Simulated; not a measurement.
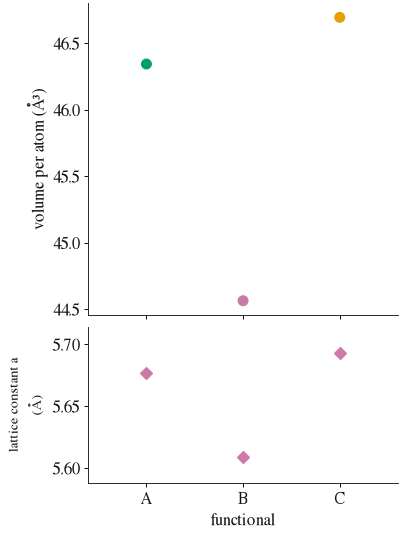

The plot gives the computed volume per atom by functional, with the lattice constant a below, for SrTe. The labels are replaced by letters. In alphabetical order the cases are: PBE; PBEsol; r2SCAN.

How it was computed, with an electronic-structure code: relaxed lattice of one prototype by several density functionals, zero stress, symmetry kept, spin-unpolarised plane waves.

- prototype: h-MgO (five-fold)
- atoms in cell: 4
- periodic directions: 3

**Which letter stands for which functional?**

A: r2SCAN (46.3 Å³); B: PBEsol (44.6 Å³); C: PBE (46.7 Å³).

Wall time of the runs with 4 atoms in the input: PBEsol relaxation, 7 s; PBE relaxation, 28 s; r2SCAN relaxation, 30 s. They ran on 2 threads (processor not recorded). This isn't a like-for-like benchmark. The program was a development build.
